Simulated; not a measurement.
**MoS: density, localisation and related maps**

Input file:

```
crystal:
  lattice:
    - [2.9706444826, 0.0, 0.0]
    - [0.0, 2.9706444826, 0.0]
    - [0.0, 0.0, 5.9412889651]
  atoms:
    - { symbol: Mo, position: [1.0, 0.0, 0.0], spin: 2.0 }
    - { symbol: S, position: [0.5, 0.5, 0.25] }
    - { symbol: Mo, position: [1.0, 0.0, 0.5], spin: -2.0 }
    - { symbol: S, position: [0.5, 0.5, 0.75] }
basis:
  ecutwfc: 420
kpoints:
  mp_grid: { grid: [14, 14, 7] }
hamiltonian:
  xc: pbesol
scf:
  occupations: { method: gaussian, width: 0.1 }
  lower_state_search: "off"
output:
  forces: true
  stress: true
  eigenvalues: true
  populations: true
  write_density: true
  write_potential: true
  elf: true
  volumetric_format: npy
magnetization:
  spin_polarized: true
```

Run with:

```sh
dft run input.yaml --threads 1 --pin off --max-ram 2560MiB --backend cpu --events-out ev --progress --plain --runs-dir out
```

Space group Pm-3m (the run itself found P4/mmm); started from the CsCl (B2) prototype, which need not be the ambient phase; the program warned that a starting moment wasn't kept; spin-polarised, but the moments vanished.

These are results of DFT PBEsol, scalar-relativistic, plane waves, PAW, not measurements.

Core electrons are frozen (PAW), and the valence fields are smoothed inside the atomic spheres.

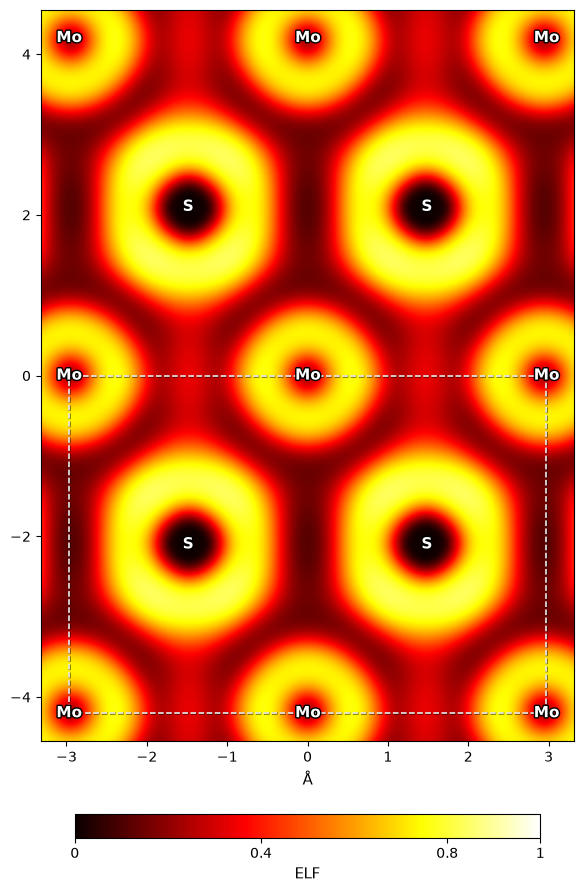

Figure 1. Electron localisation function on the (11̄0) plane of the calculation cell.

Describe what can be read from this map.

Answer. Atoms in the plane: Mo and S.
Mo–S (2.57 Å): the ELF peaks at about 0.85 in the valence shell of S, 0.8 Å from its nucleus, and is about 0.35 at the midpoint.
The features right at Mo lie inside the PAW spheres, where the map follows smoothed inner orbitals and isn't to be read closely.

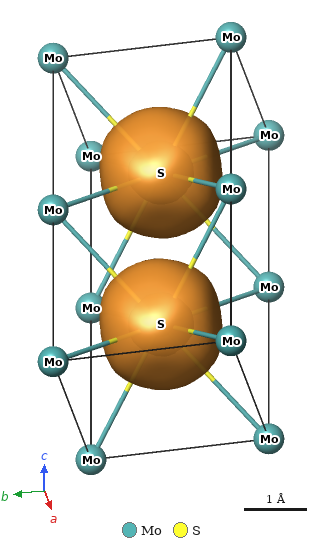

Figure 2. Isosurface of the ELF at 0.65 (orange), seen at an oblique angle. Only the valence region is drawn (cores and ρ < 0.01 e/Å³ removed). Sticks mark near contacts.

What do the ELF domains correspond to?

Answer. At this value the surface marks out two regions wrapped around S (the valence shell of each), counted in one cell of 4 atoms. Regions shared between cells count once.

Metal or insulator at this level of theory?

Answer. It has no gap at the Fermi level in this calculation; for some compounds with open d or f shells that is a failure of the functional, or of the magnetic order tried, and not a property.

Run time: a run of the PBEsol single point behind this (4 atoms in its input) needed 25 s on one thread of Arm Neoverse V1, with a peak memory of 0.48 GiB. The host was shared, so the time is rough. The program was a development build.
